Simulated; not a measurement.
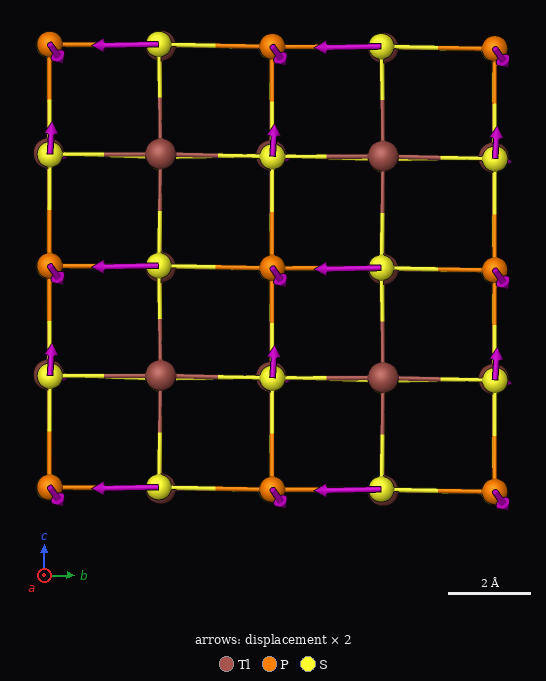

This is a relaxation of a crystal of Tl3PS4 (built on the Mg3NiO4-221 type type). The starting structure is drawn; purple arrows show the displacements (the part carried along by the change of the cell is left out), 2 times their true length.

The picture is a ball-and-stick view of the cell of the calculation, repeated 1 × 2 × 2 with one cell outlined, seen along the a axis.

Case: shaken.

The calculation used DFT, PBEsol, plane waves, PAW.

Input file:
```yaml
crystal:
  lattice:
    - [5.712016108, 0.0068878704, -0.057337141]
    - [0.0068878704, 5.4942672414, -0.0269235386]
    - [-0.057337141, -0.0269235386, 5.4685898695]
  atoms:
    - { symbol: Tl, position: [-0.0077913697, 0.5032450879, 0.5078976584] }
    - { symbol: Tl, position: [0.4993235591, -0.0001656627, 0.5054228842] }
    - { symbol: Tl, position: [0.5042128074, 0.5033416918, -0.0038225664] }
    - { symbol: P, position: [-0.0009627889, 0.0049443631, -0.0022859221] }
    - { symbol: S, position: [0.5001146572, 0.4994783544, 0.4913912842] }
    - { symbol: S, position: [0.5027874694, 0.0007589716, -0.0058119143] }
    - { symbol: S, position: [-0.005444412, 0.0058548753, 0.5000858544] }
    - { symbol: S, position: [-0.0048532513, 0.4945583948, 0.003012713] }
kpoints:
  mp_grid: { grid: [4, 4, 4] }
hamiltonian:
  xc: pbesol
scf:
  occupations: { method: fermi_dirac, width: 0.05 }
relax:
  f_tol: 0.01
  cell: {}
  max_steps: 120
```

Launched with:
```bash
dft run input.yaml --threads 4 --pin off --max-ram 4608MiB --backend cpu --events-out ev --progress --plain --runs-dir out
```

Atoms of which element are displaced furthest, and by how much?

Sulfur: up to 0.84 Å, against 0.39 Å for phosphorus.

What happened in the run?

After 20 accepted moves (25 points after the start) the energy has fallen by 181 meV per atom. Largest force component: 0.31 eV/Å at the start, 0.0048 eV/Å at the end. Pressure: 0.43 GPa at the start and −0.01 GPa at the end. The line search rejected the trial steps at points 7, 12, 23 of the run, counted from 0. At 2 points the geometry stayed and the basis and grid were re-selected for the new cell (energy shift of 1.8 meV per atom at most each time). The largest move relative to the cell is that of S8, 0.84 Å along −b. By element the largest moves are S 0.84 Å, P 0.39 Å, Tl 0.25 Å. The drawn cell changes as follows: a 5.712 → 5.639 Å (−1.3 %), b 5.494 → 6.244 Å (+13.6 %), c 5.469 → 5.639 Å (+3.1 %), α 90.6° → 87.0°, β 91.2° → 86.5°, γ 89.9° → 87.0°; the volume changes by +15.2 %. Among the contacts that change: P4–S8 2.805 → 4.206 Å, P4–S7 2.748 → 3.509 Å, P4–S6 2.835 → 2.158 Å, P4–S6 (another image) 2.878 → 3.509 Å. Among the angles between lasting bonds that change: Tl1–S8–Tl1 177.9° → 141.2°, S8–Tl3–S8 177.5° → 141.2°, S7–Tl1–S8 89.5° → 120.5°. The space group (tolerance 0.01 Å) goes from P1 (No. 1) to Cm (No. 8). The run took 3.1 min on 4 threads of Arm Neoverse V1, with other jobs on the host, peak memory 0.61 GiB.
